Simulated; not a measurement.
**Run report: GaS₅, band-structure calculation**

The run: band-structure calculation of GaS₅ (P4mm, 6 atoms in the cell). Method and program: DFT PBE, scalar-relativistic, plane waves, PAW, no spin polarisation.

The structure was made by a generator, so it may or may not be a known phase. Figures and captions count atoms from 1; the log counts them from 0 in places.

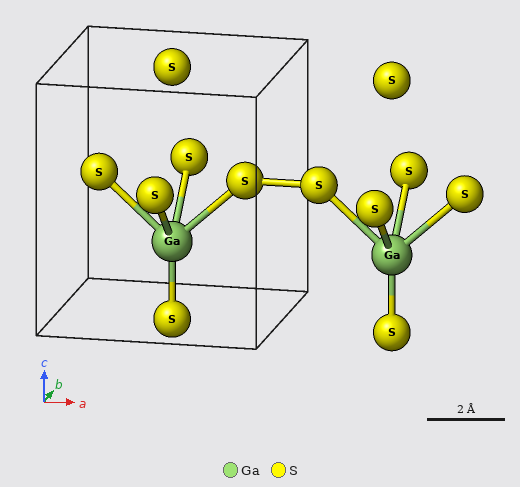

**Figure 1.** The structure as given in the input (ball-and-stick view of the cell of the calculation, repeated 2 × 1 × 1, seen slightly off an axis). An atom can appear more than once, as a periodic image.

Input
```yaml
crystal:
  lattice:
    - [5.8967263635, 0.0, 0.0]
    - [0.0, 5.8967263635, 0.0]
    - [0.0, 0.0, 6.8186905815]
  atoms:
    - { symbol: Ga, position: [0.5, 0.5, 0.2870775083] }
    - { symbol: S, position: [0.1681578583, 0.5, 0.5462870731] }
    - { symbol: S, position: [0.8318421417, 0.5, 0.5462870731] }
    - { symbol: S, position: [0.5, 0.1681578583, 0.5462870731] }
    - { symbol: S, position: [0.5, 0.8318421417, 0.5462870731] }
    - { symbol: S, position: [0.5, 0.5, 0.9794802094] }
basis:
  ecutwfc: 420
kpoints:
  mp_grid: { grid: [6, 6, 6] }
  band_path:
    path:
      - [[0.0, 0.0, 0.0], [0.0, 0.5, 0.0], [0.5, 0.5, 0.0], [0.0, 0.0, 0.0], [0.0, 0.0, 0.5], [0.0, 0.5, 0.5], [0.5, 0.5, 0.5], [0.0, 0.0, 0.5]]
      - [[0.0, 0.5, 0.0], [0.0, 0.5, 0.5]]
      - [[0.5, 0.5, 0.0], [0.5, 0.5, 0.5]]
    npoints: 14
hamiltonian:
  xc: pbe
scf:
  occupations: { method: gaussian, width: 0.1 }
  n_extra_bands: 15
output:
  forces: true
  stress: true
  eigenvalues: true
  populations: true
  dos: { projected: true, de: 0.02, nscf_kmesh: { grid: [8, 8, 8] } }
  bader: true
  write_density: true
  write_potential: true
  elf: true
  volumetric_format: npy
```

Run on 1 thread of Intel Xeon @ 2.50GHz (Skylake/Cascade Lake), 189 GiB of memory available, shared host.

Launch command:
```bash
dft run input.yaml --threads 1 --pin off --max-ram 2560MiB --backend cpu --events-out ev --progress --plain --runs-dir out
```

Output
```
scf.n_extra_bands = 15 over 22 filled bands (N_el = 43.0): the run solves 37 bands
Engine: dft, x86_64-unknown-linux-gnu
Pseudopotentials: kind: paw
Pseudopotential: Ga, paw, valence charge 13, recommended cutoff 420 eV (normal), Ga.paw
Pseudopotential: S, paw, valence charge 6, recommended cutoff 420 eV (normal), S.paw
Functional definition: PBE
  parameter kappa = 0.804
  parameter beta = 0.06672455060314922
  exchange = pbe_x(kappa = kappa, mu = beta*pi^2/3)
  correlation = pbe_c(beta = beta)
Crystal: 6 atoms, lattice volume = 237.095 Å³
Basis set: ecut = 420 eV, 4611 PW (Γ), exchange–correlation on 80×80×96 points (8 copies of the dense FFT grid, shifted against one another)
Bands: 37, of which v1, the nominal top of the filled ones, is band 22 counted from 1 (21 counted from 0)
Symmetry: 8 space group operations
Space group: P4mm (ITA 99), of the structure as read, at distance tolerance 6.2e-5 Å
k-points: 40 of 216 (time reversal used)
Non-local potential: Ga, projectors of the file, l = 0: 2, l = 1: 2, l = 2: 3, l = 3: 1
Non-local potential: S, projectors of the file, l = 0: 2, l = 1: 2, l = 2: 2
PAW form: soft (Blöchl's): semilocal exchange-correlation on the pseudo side does not see the compensation charge
PAW one-centre angular grid: Ga, 590 points (default); XC on 64 Gauss nodes
PAW one-centre angular grid: S, 110 points (default); XC on 64 Gauss nodes
Initial density: superposition of atomic densities (neutral atoms: chi_scale 0, normalization atom), corrected by the library's trained network
Initial wavefunctions: pseudopotential atomic-orbital guess
Functional: x = pbe(κ = 0.804, μ = 0.2195149727645171), c = pbe(β = 0.06672455060314922)
SCF iter   1: F=—  HF=-8291.280385 eV  |F-HF|=—  |Δ(HF+E_count)|=         —  Δρ=4.78e-3  dr2=1.02e-1  ethr=1.77e-3  ⟨swp⟩=6.1  Hψ=7384  notcnv=0  defer=170
preconditioner: auto → LDOS  [metal: Δε(μ)=0.049 eV  Ē_g=13.608 eV  σ=0.100 eV  W_gap=0.27  n_scr=28 (ndim 8)  ℏωp=15.8 eV  f_vac=0.346  D(μ)=3.25/eV (n_scr^D=18)  β→1.0]
SCF iter   2: F=—  HF=-8291.268409 eV  |F-HF|=—  |Δ(HF+E_count)|=   1.20e-2  Δρ=1.86e-3  dr2=1.82e-2  ethr=2.38e-4  ⟨swp⟩=2.9  Hψ=2394  notcnv=0  defer=270
SCF iter   3: F=—  HF=-8291.267867 eV  |F-HF|=—  |Δ(HF+E_count)|=   5.42e-4  Δρ=1.49e-3  dr2=1.20e-2  ethr=4.23e-5  ⟨swp⟩=2.1  Hψ=2124  notcnv=0  defer=270
SCF iter   4: F=—  HF=-8291.264846 eV  |F-HF|=—  |Δ(HF+E_count)|=   3.02e-3  Δρ=3.32e-4  dr2=7.12e-4  ethr=2.78e-5  ⟨swp⟩=2.0  Hψ=1611  notcnv=0  defer=270
SCF iter   5: F=—  HF=-8291.264739 eV  |F-HF|=—  |Δ(HF+E_count)|=   1.07e-4  Δρ=1.12e-4  dr2=3.27e-5  ethr=1.66e-6  ⟨swp⟩=2.2  Hψ=1782  notcnv=0  defer=270
SCF iter   6: F=—  HF=-8291.264843 eV  |F-HF|=—  |Δ(HF+E_count)|=   1.04e-4  Δρ=2.85e-5  dr2=1.47e-6  ethr=7.61e-8  ⟨swp⟩=2.0  Hψ=1998  notcnv=0  defer=270
SCF iter   7: F=—  HF=-8291.264844 eV  |F-HF|=—  |Δ(HF+E_count)|=   1.23e-6  Δρ=1.20e-5  dr2=3.01e-7  ethr=3.42e-9  ⟨swp⟩=2.0  Hψ=1972  notcnv=0  defer=270
SCF iter   8: F=-8291.264844 eV  HF=-8291.264844 eV  |F-HF|=3.50e-8  |Δ(HF+E_count)|=   1.67e-7  Δρ=3.54e-6  dr2=2.14e-8  ethr=2.33e-10  ⟨swp⟩=16.9  Hψ=12114  notcnv=0
SCF 1 converged in 8 iterations: F = -8291.264844 eV  dr2 = 2.14e-8
  greatest PAW one-centre occupation: 0.995 electrons in one spin orbital (limit 2), on the Ga atom at site 0 (counted from 0), in its partial waves of l = 2
```

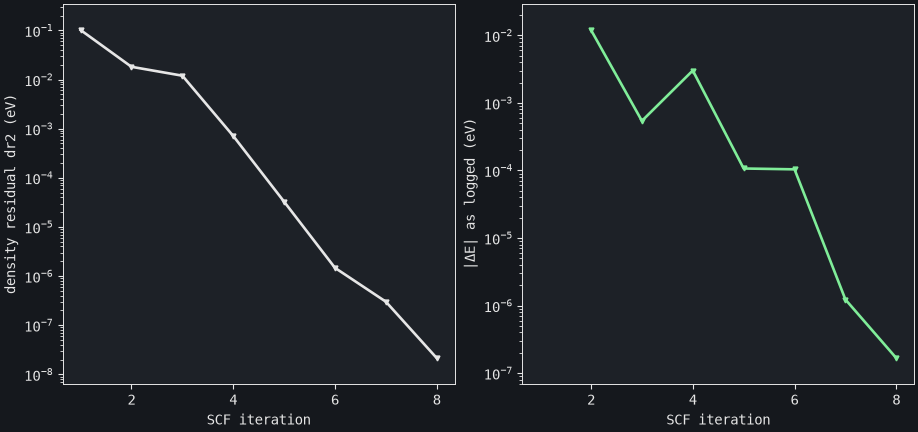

**Figure 2.** Convergence of the self-consistent field: density residual dr2 and size of the energy change against the SCF iteration. The residual falls at every step.

```
NSCF: frozen V_eff on 129 k-points
NSCF: frozen V_eff on 75 k-points
WARN: The output density's exchange-correlation potential varies sharply where the density is thin. Do not read a vacuum level from v_tot or v_xc, or from such a field of the output density. On a cell that repeats whose density bears no net charge and no dipole along the vacuum's axis use v_es (v_loc + v_h of the components); under efield.dipole_correction with no amplitude use v_es + v_field, which holds any external_charges[].barrier, or the levels of the report's work_function block, which leave it out; under a non-zero efield.amplitude the vacuum is tilted and has no level; on a cell that repeats and bears such a dipole with no correction it is tilted too, and efield.dipole_correction with no amplitude gives each side of its ramp a level where efield: is served; in a cell that repeats whose density bears a net charge (total_charge, or a fill off its count) it is curved and has none; of a slab under crystal.periodic whose density bears no net charge use v_es, which has a level on each side, short of where the two are joined; of another it falls or rises all the way out and has none; of a slab beside external_charges read slab_vacuum_level instead, which it has where they leave it neutral. The grid or the basis barely resolves most such structure, and the values can differ between equally converged runs; as a rule a tighter scf.convergence.dr2_threshold does not remove it. Where the density itself ripples (under the LDA too) a higher basis.ecutwfc lessens it. The files hold the spikes' plane waves up to the density's cutoff. Files: v_tot_of_output_density and the like, and their columns of v_z.tsv (output.write_potential); v_xc_of_output_density and the like, and their columns of v_comp_z.tsv (output.write_potential_components). Measured: with its Gaussian average of σ = 0.25 Å subtracted twice, the exchange-correlation potential is over 0.1 eV at 1237 of the grid points where the equally averaged density (valence and model cores) is under 1e-3 e/Å³, and 1.73 eV at the most among them, at an averaged density of 1.4e-4 e/Å³. The input density's (outcome.potential() and, of a run that writes arrays, v_tot and v_xc) is over 0.1 eV, so measured, at 1228 points of its own thin density, 1.81 eV at the most. See output.write_potential in the manual, Limitations
SCF converged after 8 iterations
Free energy (F): -8291.264844 eV
Harris-Foulkes:  -8291.264844 eV  (|F-HF|=3.50e-8)
Internal energy: -8291.246143 eV  (E = F + TS)
E sigma→0 (E₀):  -8291.255494 eV
Entropy (-TS):   -0.018701 eV (-3.117 meV/atom)
Fermi energy:    0.247493 eV
--- Per-component energies (eV) ---
  E_band       = -332.888605
  E_kinetic    = 637.786153
  E_local      = -4666.597393  (includes V_loc(G=0)·N_el)
  E_nonlocal   = 570.574147
  E_hartree    = 2023.462051
  E_xc         = -547.410328
  E_vxc        = -485.157854  (∫ρ·V_xc dr)
  E_paw        = -4990.210001  (= ΣΔE_a)
  E_vpaw       = -436.417475  (= ΣTr[D̂ρ^β])
  E_aug_tail   = -0.000104  (compensation charges beyond the density's cutoff)
  E_ewald      = -1318.850669
  E_smearing   = -0.018701  (= −TS)
  E_closure    = 0.000000  (closes the sum)
  Σ components = -8291.264844   (vs F -8291.264844, Δ=0.00e0)
--- Forces (eV/Å), atoms counted from 1 ---
  atom   1  Ga    -0.00000000    -0.00000000     0.00510788
  atom   2  S     -0.00303646     0.00000000    -0.00193600
  atom   3  S      0.00303646     0.00000000    -0.00193600
  atom   4  S      0.00000000    -0.00303646    -0.00193600
  atom   5  S      0.00000000     0.00303646    -0.00193600
  atom   6  S     -0.00000000     0.00000000     0.00261064
  max |Σ_I F_I| component: 2.55e-5 eV/Å
--- Stress (GPa, compression-positive) ---
        0.010674      -0.000000       0.000000
       -0.000000       0.010674      -0.000000
        0.000000      -0.000000      -0.011288
  P = ⅓ Tr σ = 0.0034 GPa (0.034 kbar)
--- Band table (eV; the first three rows and the last of 40) ---
  k-point 0: bands = ["-15.6578", "-14.7561", "-14.6160", "-14.4088", "-14.4088", "-14.3662", "-14.3076", "-10.7909", "-10.7018", "-10.7018", "-7.8689", "-5.1003", "-3.1452", "-3.1452", "-2.8881", "-2.5335", "-2.3465", "-2.2554", "-1.0329", "-1.0329", "-0.3529", "-0.3529", "1.5653", "2.5513", "3.5308", "3.5308", "3.7433", "6.0129", "6.0129", "6.0425", "6.9112", "6.9495", "8.2394", "8.8104", "8.9221", "8.9221", "9.0121"]
  k-point 1: bands = ["-15.6564", "-14.7561", "-14.6167", "-14.4089", "-14.4089", "-14.3662", "-14.3076", "-10.7961", "-10.7011", "-10.7011", "-7.8985", "-4.9560", "-3.1448", "-3.1448", "-2.8903", "-2.5332", "-2.4884", "-2.2556", "-1.1951", "-1.1951", "-0.1292", "-0.1292", "1.4994", "2.5513", "3.5095", "3.5095", "3.8577", "5.8593", "5.8931", "5.8931", "7.0714", "7.1609", "8.3613", "8.6877", "8.6877", "8.7573", "8.7944"]
  k-point 2: bands = ["-15.6535", "-14.7559", "-14.6181", "-14.4091", "-14.4091", "-14.3662", "-14.3077", "-10.8065", "-10.6998", "-10.6998", "-7.9531", "-4.6153", "-3.1439", "-3.1439", "-2.8947", "-2.8285", "-2.5327", "-2.2562", "-1.3990", "-1.3990", "0.2080", "0.2080", "1.3775", "2.5514", "3.4570", "3.4570", "4.1158", "5.6012", "5.6600", "5.6600", "7.3917", "7.5341", "8.1588", "8.4104", "8.4104", "8.5262", "9.3041"]
  k-point 39: bands = ["-15.1655", "-15.1655", "-14.6343", "-14.3880", "-14.3664", "-14.3206", "-14.3206", "-12.4649", "-10.7995", "-8.9927", "-5.4216", "-5.4216", "-4.8431", "-4.2335", "-3.5483", "-3.5483", "-2.3918", "-1.8517", "-0.2660", "-0.2660", "0.2930", "0.5443", "0.5443", "0.6559", "4.0077", "4.4478", "4.4478", "5.2458", "6.6555", "6.7143", "7.4770", "7.4770", "8.2340", "8.2340", "8.6107", "9.1244", "9.1244"]
--- Löwdin populations: 6 sites ---
  site symbol       q [e]
     0     Ga     12.7685
     1      S      5.8926
     2      S      5.8926
     3      S      5.8926
     4      S      5.8926
     5      S      6.2650
  spilling = 0.009212 (of n_electrons = 43.000000)
--- Bader charges: 6 sites ---
  site symbol  charge [e]  shift [e]
     0     Ga      1.0026     0.0026
     1      S     -0.0977     0.0001
     2      S     -0.0977     0.0001
     3      S     -0.0977     0.0001
     4      S     -0.0977     0.0001
     5      S     -0.6117     0.0030
  estimated error of the sums over rays = 1.3e-4 e
```

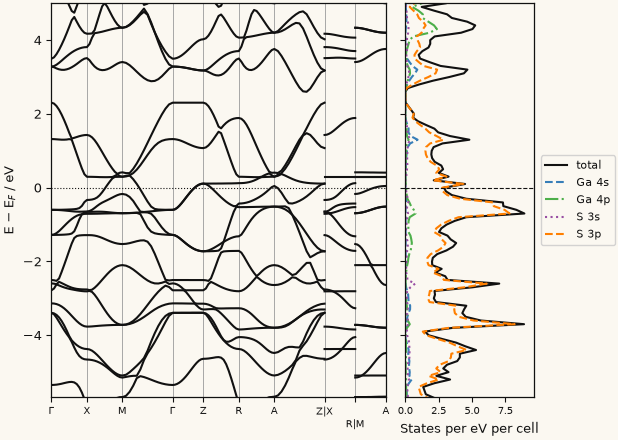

**Figure 3.** Band structure along Γ–X–M–Γ–Z–R–A–Z|X–R|M–A and density of states (projected on Löwdin-orthogonalised atomic shells), with energies from the Fermi level. Bands cross the Fermi level: a metal at this level of theory.

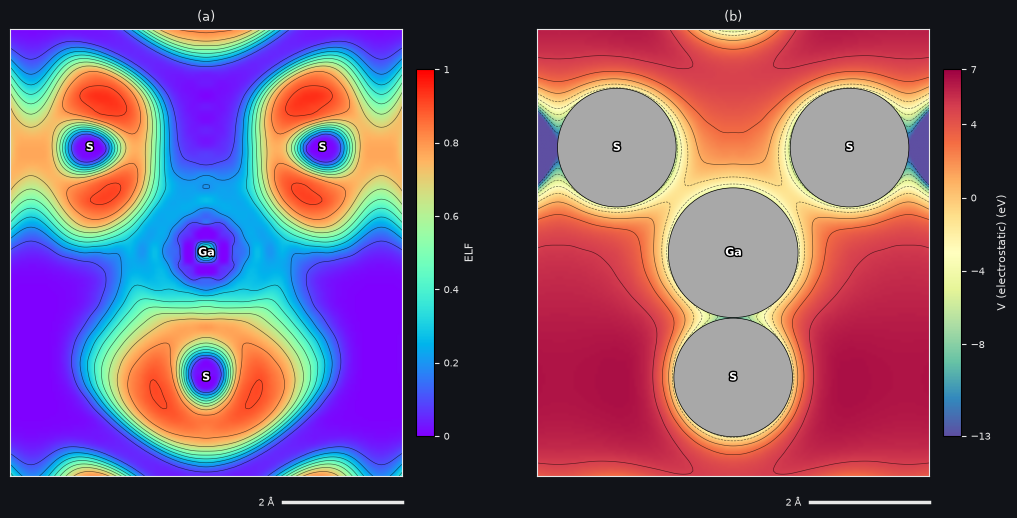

**Figure 4.** (a) ELF; (b) electrostatic potential energy of an electron on the (100) plane of the conventional cell. Grey discs, where drawn, cover atomic cores. The section cuts through Ga and S sites. Ga–S (2.10 Å): the ELF is about 0.60 at the midpoint. The strong features right at Ga lie inside the PAW spheres (semicore, d or f shells) and say nothing about bonding. Outside the cores the potential energy rises away from the atoms and is highest about 2.1 Å from the nearest atoms; outside the discs it spans about 19 eV, and its zero is arbitrary. The plotted fields are those of the smooth pseudo-waves, so they aren't physical inside the PAW spheres.

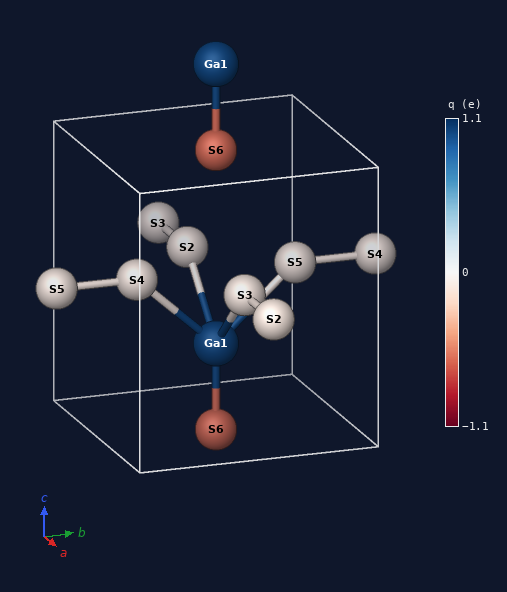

**Figure 5.** Bader charges, as the colour of each atom (ball-and-stick view of the cell of the calculation, seen slightly off an axis; bonded neighbours outside the cell are drawn too; atoms are numbered from 1 in the order of the input). By element: Ga +1.00 and S −0.61 to −0.10 e.

Key numbers

| quantity | value |
| --- | --- |
| outcome | converged |
| space group (tolerance 0.01 Å) | P4mm (99) |
| electrons treated | 43 |
| free energy | −8291.2648 eV |
| Fermi energy | 0.247 eV |
| gap on the k-point mesh | none (metallic) |
| pressure | 0.00 GPa |
| largest force (length of the vector) | 0.005 eV/Å |
| wall time | 5 min |
| peak memory | 0.89 GiB |

Remarks

Warnings of the run: the exchange-correlation potential is rough where the density is thin. The cell holds an odd number of electrons but the run has no spin polarisation.
